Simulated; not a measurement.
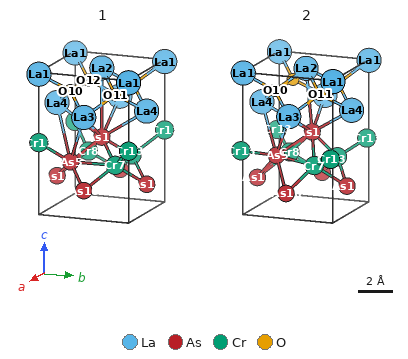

Two geometries of a defect cell of composition LaCrAsO, drawn at one scale. One is the start of a relaxation, the other its converged end. A ball-and-stick model of the cell of the calculation (origin shifted), seen slightly off an axis.

Method: DFT PBE, scalar-relativistic, plane waves, PAW. Settings: plane-wave cutoff 420 eV; k-point mesh 4 × 4 × 3; occupations gaussian; smearing width 0.05 eV; mesh shifted by (0.5, 0.5, 0); collinear spin; atoms relaxed in a fixed cell; force threshold 0.03 eV/Å; at most 40 steps.

Q: Which of the two is the end point?

A: Structure 2 is the relaxed one. Atoms near the defect were shaken at random by about 0.03 Å in each direction, so part of the fall in energy undoes that. The largest moves, 0.51 Å, are those of Cr and As atoms. Largest moves by element: As 0.51 Å, Cr 0.51 Å, La 0.08 Å, O 0.08 Å. The cell stays as it was. Near-neighbour distances that change, for instance: As–As 2.447 → 2.886 Å, Cr–La 3.429 → 3.855 Å, As–Cr 2.910 → 3.324 Å, Cr–Cr 2.510 → 2.148 Å. Bond angles that change, for instance: As–Cr–Cr 113.1° → 140.7°, As–Cr–As 107.0° → 132.1°, As–Cr–As 107.6° → 132.1°. After 9 geometry steps the energy has fallen by 1.513 eV per cell of the calculation. The largest force component goes from 2 to 0.017 eV/Å. The program noted that the starting moments weren't kept. The run may lie on a higher electronic state than the lowest, so the end point isn't shown to be the ground-state structure. Cost: 26 min on 8 threads of Arm Neoverse V1, with other jobs on the host, peak memory 5 GiB.

Limits of the set-up: the periodic images lie only 5.8 Å apart, so the values are limited by the cell's size.
